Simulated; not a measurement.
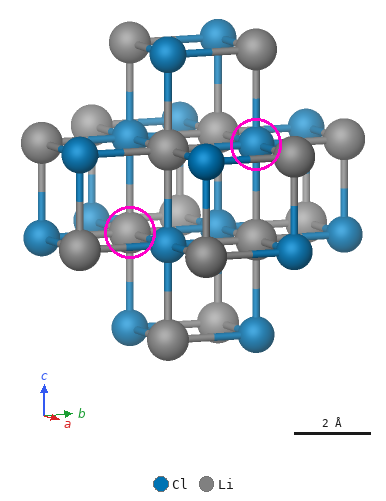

Perfect LiCl. Style: ball-and-stick. Shown: the atoms within 4.6 Å of one point, slightly off an axis.

Computed with DFT, PBEsol, PAW, plane waves. Set-up: plane-wave cutoff 420 eV; k-point mesh 1 × 1 × 1; mesh shifted by (0.25, 0.25, 0.25); no spin polarisation. Fermi-Dirac smearing of 0.01 eV. The axes drawn are those of the host's conventional cell.

A chlorine atom is replaced by lithium and a lithium atom is replaced by chlorine, the two sites 4.4 Å apart at the ringed places, in charge state 0. The supercell has 64 sites, and the atoms are relaxed at the host's cell.

Q: How do the neighbours respond?

A: In the host the Cl atom has 6 Li at 2.53 Å; the Li atom ends with 4 Cl at 2.26 to 2.48 Å. In the host the Li atom has 6 Cl at 2.53 Å; the Cl atom ends with 4 Li at 2.26 to 2.27 Å. Of the host's atoms, a chlorine atom moves furthest from its site, by 0.67 Å. The Li atom itself moves about 4.32 Å from where it was put, the exact value depending on how a shift of the host is counted. The Cl atom itself moves about 2.20 Å from where it was put, the exact value depending on how a shift of the host is counted.

The relaxed defect, seen from the same direction:

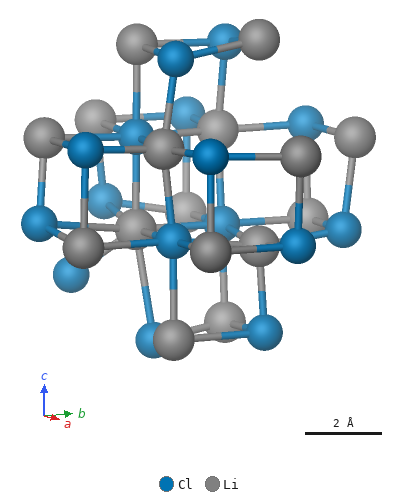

Cost: the PBEsol relaxation behind this (64 atoms in its input) took 3 min of wall time on 7 threads of Arm Neoverse V2. Command: `dft run in.yaml --threads 7 --pin off --max-ram 13300MiB --runs-dir r --events-out ev --progress --plain`. The machine was shared with other jobs. The program was a development build.
